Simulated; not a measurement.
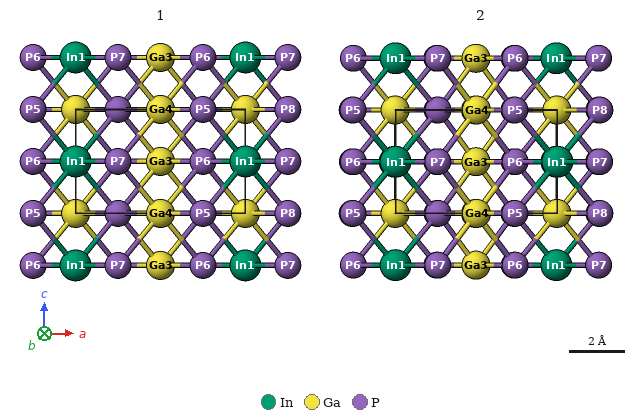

Two geometries of crystalline InGa3P4 (a generated structure, set up in Cmmm) (coarse preliminary run), drawn at one scale. One is the start of a relaxation, the other its converged end. Style: ball-and-stick. Shown: the cell of the calculation, along the b axis.

Level of theory: DFT PBE, scalar-relativistic, plane waves, PAW. Set-up: plane-wave cutoff 420 eV; k-point mesh 4 × 4 × 4; occupations gaussian; smearing width 0.1 eV; no spin polarisation; cell and atoms relaxed; force threshold 0.04 eV/Å; at most 70 steps.

Question: Which of the two is the end point?

Answer: Structure 2 is the relaxed one. After 4 accepted moves (5 points after the start) the energy has fallen by 64.1 meV per atom. Largest force component: 0.63 eV/Å at the start, 0.035 eV/Å at the end. Pressure: −6.07 GPa at the start and 0.00 GPa at the end. At 1 point the geometry stayed and the basis and grid were re-selected for the new cell (energy shift of 0.5 meV per atom at most each time). The largest moves relative to the cell, 0.10 Å, are those of P atoms. Ga and In stay in place. The volume changes by −9.7 %, with a = b 6.667 → 6.365 Å (−4.5 %), c 3.849 → 3.829 Å (−0.5 %), γ 109.5° → 110.1°. Near-neighbour distances that change, for instance: Ga–P 2.722 → 2.512 Å, Ga–P 2.722 → 2.574 Å, Ga–P 2.722 → 2.611 Å, Ga–P 2.722 → 2.645 Å. Bond angles that change, for instance: P–Ga–P 90.0° → 96.1°, Ga–P–Ga 90.0° → 96.1°, P–Ga–P 90.0° → 83.9°. The space group stays Cmmm (No. 65). Cost: 41 s on 1 thread of Intel(R) Xeon(R) 6975P-C (Granite Rapids), on a shared host, peak memory 0.52 GiB.

Limits of the set-up: the k-point mesh is coarse for a cell with partly filled bands.
